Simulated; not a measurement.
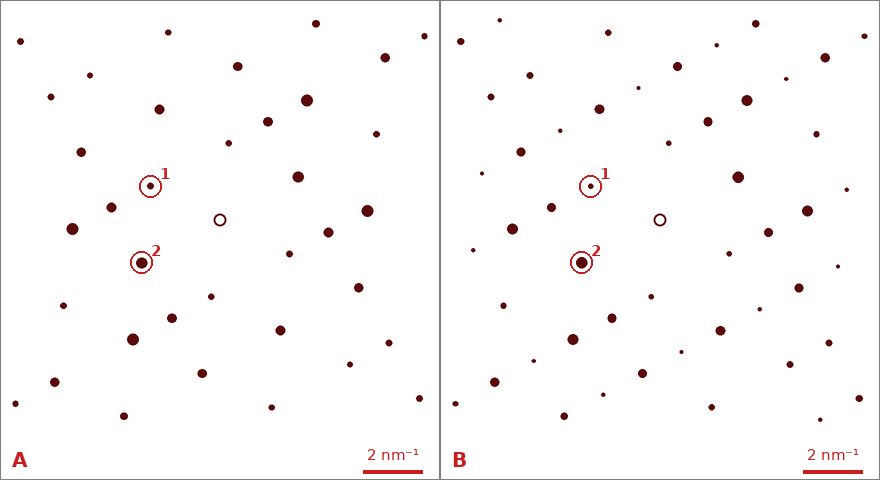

Kinematic electron diffraction patterns (200 kV, B = 0.5 Å², same scale) along [101] of the run's own cell, for the start and the end of one relaxation of Sb2Au with the program, DFT, PAW plane waves, r2scan+U. k mesh 4×4×4. The start is a generated model structure, and the relaxation ends in the nearest stationary point of its symmetry, not necessarily the ground state. Spot 1 is -1 -1 1 and spot 2 is 0 -2 0 in both.

Start structure:

```
Au Sb
1.0
     6.53093    0.00000    0.00000
     0.00000    6.53093    0.00000
     0.00000    0.00000    6.53093
Au Sb
4 8
Direct
  0.00000 0.00000 0.00000
  0.50000 0.00000 0.50000
  0.50000 0.50000 0.00000
  0.00000 0.50000 0.50000
  0.38500 0.38500 0.38500
  0.11500 0.61500 0.88500
  0.88500 0.11500 0.61500
  0.61500 0.88500 0.11500
  0.61500 0.61500 0.61500
  0.88500 0.38500 0.11500
  0.11500 0.88500 0.38500
  0.38500 0.11500 0.88500
```

Which pattern belongs to the start structure, and which to the relaxed one?

B is the start: its cell gives d(1) = 3.771 Å, d(2) = 3.265 Å and an angle of 54.7°. The spot positions hardly differ, so the intensities decide: those computed from the start structure match B, and A is the relaxed structure.

Name reflections whose intensity changes strongly on relaxation.

1 1 -1 goes from 3.4 to 9.3 % of the strongest spot.

What did the relaxation do to the structure and the energy?

The cell was held fixed; with the mean shift removed, the atoms moved by up to 0.10 Å relative to the cell; the space group stayed Pa-3 (No. 205); the free energy fell by 59 meV an atom.

Run time: the run behind this (12 atoms in its input) took 2.6 min of wall time on 2 threads of Arm Neoverse V2. Command: `dft run input.yaml --threads 2 --pin off --max-ram 3584MiB --backend cpu --events-out ev --progress --plain --runs-dir out`. The host was shared, so the time is rough. The program was a development build.
